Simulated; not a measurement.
**Run report: AlGaN2, band-structure calculation**

System: AlGaN2 (4 atoms in the cell).
Method: DFT, PBE with spin-orbit coupling, plane waves, PAW.

The structure was built on a prototype by a generator; it need not be a known phase. The geometry comes from this level: r2SCAN. Figures and captions count atoms from 1; the log counts them from 0 in places.

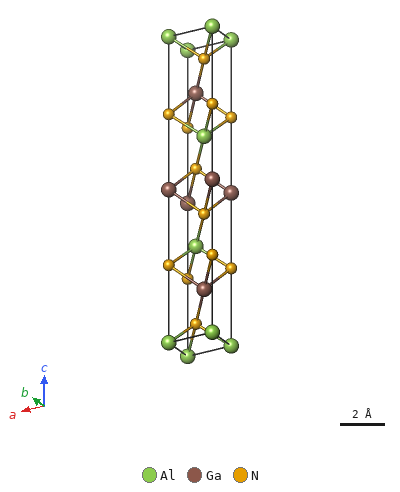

*The input geometry (ball-and-stick view of the cell 3 times as large as that of the calculation, set on its symmetry axes, seen at an oblique angle).*

Near neighbours in the crystal (not all of them lie inside the picture): Al has 6 N at 2.04 Å; Ga has 6 N at 2.09 Å; N has 3 Al at 2.04 Å and 3 Ga at 2.09 Å.

**Results in brief**

- outcome: converged
- space group (tolerance 0.01 Å): R-3m (166)
- electrons treated: 26
- free energy: −5090.8281 eV
- Fermi energy: 12.293 eV
- gap on the k-point mesh: 2.42 eV
- net moment of the cell: 0.00 μB
- integrated absolute moment: 0.00 μB
- pressure: 7.36 GPa
- largest force (length of the vector): 0.129 eV/Å
- hardware: 2 threads of AMD EPYC (Zen 5), 128 GiB of memory available, shared host
- wall time: 5.2 s (CPU time 10 s)
- peak memory: 0.63 GiB

**Notes**

The cell is under a pressure of 7.4 GPa at this level, so it is not at its volume of zero pressure.

**Input**
```yaml
crystal:
  lattice:
    - [1.4602772615, 0.8430914701, 4.7706944672]
    - [-1.4602772615, 0.8430914701, 4.7706944672]
    - [0.0, -1.6861829401, 4.7706944673]
  atoms:
    - { symbol: Al, position: [1.0, 0.0, 0.0] }
    - { symbol: Ga, position: [0.5, 0.5, 0.5] }
    - { symbol: "N", position: [0.2534012768, 0.2534012768, 0.2534012768] }
    - { symbol: "N", position: [0.7465987232, 0.7465987232, 0.7465987232] }
kpoints:
  mp_grid: { grid: [10, 10, 10] }
  band_path:
    path:
      - [0.0, 0.0, 0.0]
      - [0.5, 0.5, 0.5]
      - [0.8125126526, 0.1874873474, 0.5]
      - [0.5, -0.1874873474, 0.1874873474]
      - [0.5, 0.0, 0.0]
      - [0.3437436737, -0.3437436737, 0.0]
      - [0.6562563263, 0.0, 0.3437436737]
      - [0.5, 0.0, 0.5]
      - [0.294271, 0.382812, 0.382812]
      - [0.0, 0.5, 0.5]
    npoints: 1
hamiltonian:
  xc: pbe
scf:
  occupations: { method: fixed }
  n_extra_bands: 10
magnetization:
  noncollinear: true
  spin_orbit: true
output:
  forces: true
  stress: true
  eigenvalues: true
```

Command:
```bash
dft run input.yaml --threads 2 --pin off --max-ram 2211MiB --backend cpu --events-out ev --progress --plain --runs-dir out
```

**The program's output**
```
basis.fft_grid_basis auto: the FFT boxes are laid along the combinations [[1, 0, -1], [0, 1, -1], [0, 0, 1]] of the cell's own vectors, 2.921, 2.921 and 5.060 Å long. The dense box has 20×20×36 points. Along the cell's own vectors, as sized, it would have 36×36×36, 3.24 times as many. Of the 12 symmetry operations that the crystal satisfies within crystal.symmetry.tolerance (time reversal apart; of a slab, those that keep its plane) the dense box along the cell's own vectors carries 12, and the one as laid loses 8 of those. basis.fft_grid_basis: typed keeps the cell's own vectors: state it where this run's energies or levels are differenced outside the engine with another run's, or held beside a run that keeps those vectors.
scf.n_extra_bands = 10 over 26 filled bands (N_el = 26.0): the run solves 36 bands
Engine: dft, x86_64-unknown-linux-gnu
Pseudopotentials: kind: paw_fr
Pseudopotential: Al, paw_fr, valence charge 3, recommended cutoff 420 eV (normal), Al.paw#standard-fr
Pseudopotential: Ga, paw_fr, valence charge 13, recommended cutoff 420 eV (normal), Ga.paw#standard-fr
Pseudopotential: N, paw_fr, valence charge 5, recommended cutoff 420 eV (normal), N.paw#standard-fr
Functional definition: PBE
  parameter kappa = 0.804
  parameter beta = 0.06672455060314922
  exchange = pbe_x(kappa = kappa, mu = beta*pi^2/3)
  correlation = pbe_c(beta = beta)
non-collinear run that drives no moment, with spin-orbit: no starting moment large enough to seed its density (crystal.atoms[].spin), no starting occupations that ask for one, no magnetisation constraint and no magnetic field, so the semilocal B_xc is pinned to zero
Crystal: 4 atoms, lattice volume = 35.241 Å³
Basis set: ecut = 420 eV, 675 PW (Γ), FFT grids on a1−a3, a2−a3, a3, exchange–correlation on 40×40×72 points (8 copies of the dense FFT grid, shifted against one another)
Bands: 36, of which v1, the nominal top of the filled ones, is band 26 counted from 1 (25 counted from 0)
Symmetry: 12 space group operations + 12 with time reversal
Magnetic group: BNS 166.98 (UNI 1328), of the structure as read, at distance tolerance 3.3e-5 Å
k-points: 116 of 1000
Projection manifold: j_resolved (fully-relativistic pseudo-atomic orbitals)
Non-local potential: Al, projectors of the file, l = 0: 2, l = 1: 4, l = 2: 2
Non-local potential: Ga, projectors of the file, l = 0: 2, l = 1: 4, l = 2: 6, l = 3: 2
Non-local potential: N, projectors of the file, l = 0: 2, l = 1: 4, l = 2: 2
PAW form: soft (Blöchl's): semilocal exchange-correlation on the pseudo side does not see the compensation charge
PAW one-centre angular grid: Al, 110 points (default); XC on 64 Gauss nodes
PAW one-centre angular grid: Ga, 590 points (default); XC on 64 Gauss nodes
PAW one-centre angular grid: N, 110 points (default); XC on 64 Gauss nodes
Initial density: superposition of atomic densities (chi_scale 0.1, normalization cell, long waves kept (reshape's long-wave potential 0.11 eV rms))
Initial wavefunctions: pseudopotential atomic-orbital guess
Functional: x = pbe(κ = 0.804, μ = 0.2195149727645171), c = pbe(β = 0.06672455060314922)
SCF iter   1: F=—  HF=-5092.316444 eV  |F-HF|=—  |Δ(HF+E_count)|=         —  Δρ=1.25e-1  dr2=4.86e0  dr2_m=0.00e0 (ungated)  ethr=3.10e-3  |M|=0.00e0 ∫|m|=0.00e0 μB  |m|>n=0.0e0 m-floor=0.0e0 τ_xc=0.0e0  β_m=0.30  ⟨swp⟩=4.6  Hψ=9205  notcnv=0  defer=652
preconditioner: auto → none  [insulator: Δε(μ)=3.907 eV  Ē_g=17.809 eV  n_scr=8 (ndim 8)  ℏωp=31.9 eV  f_vac=0.000  ε∞_Penn≈4.2]
SCF iter   2: F=—  HF=-5090.981398 eV  |F-HF|=—  |Δ(HF+E_count)|=    1.34e0  Δρ=5.55e-2  dr2=5.65e-1  dr2_m=0.00e0 (ungated)  ethr=3.10e-3  |M|=0.00e0 ∫|m|=0.00e0 μB  |m|>n=0.0e0 m-floor=0.0e0 τ_xc=0.0e0  β_m=0.36  ⟨swp⟩=2.1  Hψ=4271  notcnv=0  defer=624
SCF iter   3: F=—  HF=-5090.848116 eV  |F-HF|=—  |Δ(HF+E_count)|=   1.33e-1  Δρ=2.68e-2  dr2=9.51e-2  dr2_m=0.00e0 (ungated)  ethr=2.17e-3  |M|=0.00e0 ∫|m|=0.00e0 μB  |m|>n=0.0e0 m-floor=0.0e0 τ_xc=0.0e0  β_m=0.55  ⟨swp⟩=2.9  Hψ=3429  notcnv=0  defer=694
SCF iter   4: F=—  HF=-5090.832277 eV  |F-HF|=—  |Δ(HF+E_count)|=   1.58e-2  Δρ=4.84e-3  dr2=1.16e-2  dr2_m=0.00e0 (ungated)  ethr=3.66e-4  |M|=0.00e0 ∫|m|=0.00e0 μB  |m|>n=0.0e0 m-floor=0.0e0 τ_xc=0.0e0  β_m=0.47  ⟨swp⟩=2.7  Hψ=3320  notcnv=0  defer=696
SCF iter   5: F=—  HF=-5090.828052 eV  |F-HF|=—  |Δ(HF+E_count)|=   4.23e-3  Δρ=8.95e-4  dr2=1.25e-4  dr2_m=0.00e0 (ungated)  ethr=4.45e-5  |M|=0.00e0 ∫|m|=0.00e0 μB  |m|>n=0.0e0 m-floor=0.0e0 τ_xc=0.0e0  β_m=0.53  ⟨swp⟩=2.7  Hψ=3459  notcnv=0  defer=696
SCF iter   6: F=—  HF=-5090.828117 eV  |F-HF|=—  |Δ(HF+E_count)|=   6.55e-5  Δρ=3.62e-4  dr2=2.07e-5  dr2_m=0.00e0 (ungated)  ethr=4.80e-7  |M|=0.00e0 ∫|m|=0.00e0 μB  |m|>n=0.0e0 m-floor=0.0e0 τ_xc=0.0e0  β_m=0.64  ⟨swp⟩=2.1  Hψ=2688  notcnv=0  defer=696
SCF iter   7: F=—  HF=-5090.828130 eV  |F-HF|=—  |Δ(HF+E_count)|=   1.30e-5  Δρ=2.78e-5  dr2=1.94e-7  dr2_m=0.00e0 (ungated)  ethr=7.96e-8  |M|=0.00e0 ∫|m|=0.00e0 μB  |m|>n=0.0e0 m-floor=0.0e0 τ_xc=0.0e0  β_m=0.67  ⟨swp⟩=2.0  Hψ=2783  notcnv=0  defer=592
SCF iter   8: F=-5090.828130 eV  HF=-5090.828130 eV  |F-HF|=1.77e-10  |Δ(HF+E_count)|=   3.64e-8  Δρ=6.58e-6  dr2=6.71e-9  dr2_m=0.00e0 (ungated)  ethr=3.85e-10  |M|=0.00e0 ∫|m|=0.00e0 μB  |m|>n=0.0e0 m-floor=0.0e0 τ_xc=0.0e0  ⟨swp⟩=10.5  Hψ=10901  notcnv=0
SCF 1 converged in 8 iterations: F = -5090.828130 eV  dr2 = 6.71e-9
  greatest PAW one-centre occupation: 0.997 electrons in one spin orbital (limit 2), on the Ga atom at site 1 (counted from 0), in its partial waves of l = 2
```

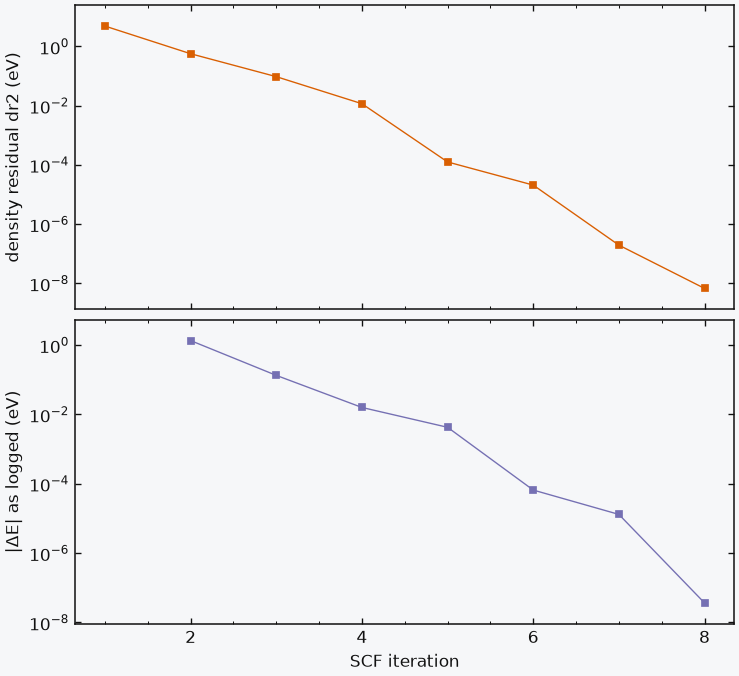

*Convergence of the self-consistent field: density residual dr2 and size of the energy change against the SCF iteration.*

The residual falls at every step.

```
NSCF: frozen V_eff on 10 k-points
SCF converged after 8 iterations
Magnetization: |M| = 0.0000 μB,  M = (+0.0000, +0.0000, +0.0000) μB
Absolute magnetization: 0.0000 μB (∫|m|)
  site 0: m = (+0.0000, +0.0000, +0.0000) μB, |m| = 0.0000 μB  (R = 0.84 Å)
  site 1: m = (+0.0000, +0.0000, +0.0000) μB, |m| = 0.0000 μB  (R = 0.86 Å)
  site 2: m = (+0.0000, +0.0000, +0.0000) μB, |m| = 0.0000 μB  (R = 0.84 Å)
  site 3: m = (+0.0000, +0.0000, +0.0000) μB, |m| = 0.0000 μB  (R = 0.84 Å)
Free energy (F): -5090.828130 eV
Harris-Foulkes:  -5090.828130 eV  (|F-HF|=1.77e-10)
Internal energy: -5090.828130 eV  (E = F + TS)
E sigma→0 (E₀):  -5090.828130 eV
Fermi energy:    12.293371 eV
--- Per-component energies (eV) ---
  E_band       = 81.403722
  E_kinetic    = 411.511492
  E_local      = -2216.237027  (includes V_loc(G=0)·N_el)
  E_nonlocal   = 532.121868
  E_hartree    = 1032.894111
  E_xc         = -231.818938
  E_vxc        = -244.126527  (∫ρ·V_xc dr)
  E_paw        = -2719.538493  (= ΣΔE_a)
  E_vpaw       = -467.654249  (= ΣTr[D̂ρ^β])
  E_aug_tail   = -0.000013  (compensation charges beyond the density's cutoff)
  E_ewald      = -1899.761129
  E_smearing   = -0.000000  (= −TS)
  E_closure    = 0.000000  (closes the sum)
  Σ components = -5090.828130   (vs F -5090.828130, Δ=0.00e0)
--- Forces (eV/Å), atoms counted from 1 ---
  atom   1  Al     0.00000000     0.00000000    -0.00000000
  atom   2  Ga    -0.00000000     0.00000000    -0.00000000
  atom   3  N     -0.00000000     0.00000000     0.12918943
  atom   4  N      0.00000000    -0.00000000    -0.12918943
  max |Σ_I F_I| component: 5.78e-18 eV/Å
--- Stress (GPa, compression-positive) ---
        7.340233       0.000000       0.000000
        0.000000       7.340233       0.000000
        0.000000       0.000000       7.397322
  P = ⅓ Tr σ = 7.3593 GPa (73.593 kbar)
--- Band table (eV; the first three rows and the last of 116) ---
  k-point 0: bands = ["-5.0976", "-5.0976", "-1.9271", "-1.9271", "-1.9165", "-1.9165", "-1.8702", "-1.8702", "-1.5258", "-1.5258", "-1.4228", "-1.4228", "-1.3504", "-1.3504", "4.0502", "4.0502", "11.6990", "11.6990", "11.7032", "11.7032", "12.0702", "12.0702", "12.1081", "12.1081", "12.1167", "12.1167", "16.1432", "16.1432", "17.7792", "17.7792", "22.3121", "22.3121", "22.4573", "22.4573", "23.7050", "23.7050"]
  k-point 1: bands = ["-4.9142", "-4.9142", "-2.1989", "-2.1989", "-1.9152", "-1.9152", "-1.7493", "-1.7493", "-1.4710", "-1.4710", "-1.4046", "-1.4046", "-1.1378", "-1.1378", "4.2486", "4.2486", "10.7274", "10.7274", "11.2699", "11.2699", "11.5340", "11.5340", "11.9386", "11.9386", "12.0951", "12.0951", "16.8378", "16.8378", "18.5064", "18.5064", "21.2069", "21.2069", "22.7537", "22.7537", "24.2703", "24.2703"]
  k-point 2: bands = ["-4.3896", "-4.3896", "-2.4406", "-2.4406", "-1.9063", "-1.9063", "-1.6694", "-1.6694", "-1.4662", "-1.4662", "-1.3848", "-1.3848", "-0.6345", "-0.6345", "4.8408", "4.8408", "8.8824", "8.8824", "9.6461", "9.6461", "11.1357", "11.1357", "11.5330", "11.5330", "11.8184", "11.8184", "17.7916", "17.7916", "19.1274", "19.1274", "20.8806", "20.8806", "22.8304", "22.8304", "23.6003", "23.6003"]
  k-point 115: bands = ["-3.9400", "-3.9400", "-3.8531", "-3.8531", "-1.9262", "-1.9262", "-1.8739", "-1.8739", "-1.5155", "-1.5155", "-1.4028", "-1.4028", "-1.3488", "-1.3488", "7.6833", "7.6833", "7.8824", "7.8824", "11.4860", "11.4860", "11.5076", "11.5076", "12.2598", "12.2598", "12.2657", "12.2657", "18.1505", "18.1505", "18.2962", "18.2962", "22.2222", "22.2222", "23.4885", "23.4885", "23.6649", "23.6649"]
```

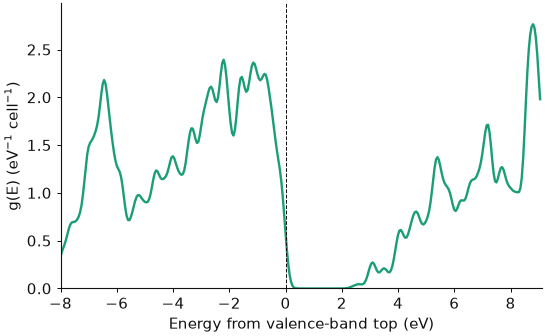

*Density of states (the curve is built from the levels of the k mesh with Gaussians 0.3 eV wide, which also blur the band edges), with energies from the valence-band top.*

There is a gap of 2.42 eV on the k-point mesh. Small ripples come from the finite k-point mesh.

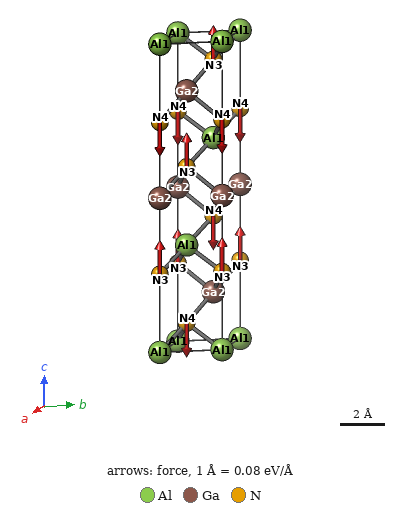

*Forces on the atoms as red arrows (ball-and-stick view of the cell 3 times as large as that of the calculation, set on its symmetry axes, seen slightly off an axis; atoms are numbered from 1 in the order of the input).*

The largest act on N3, N4 (0.13 eV/Å). The geometry is not a stationary point of this energy.
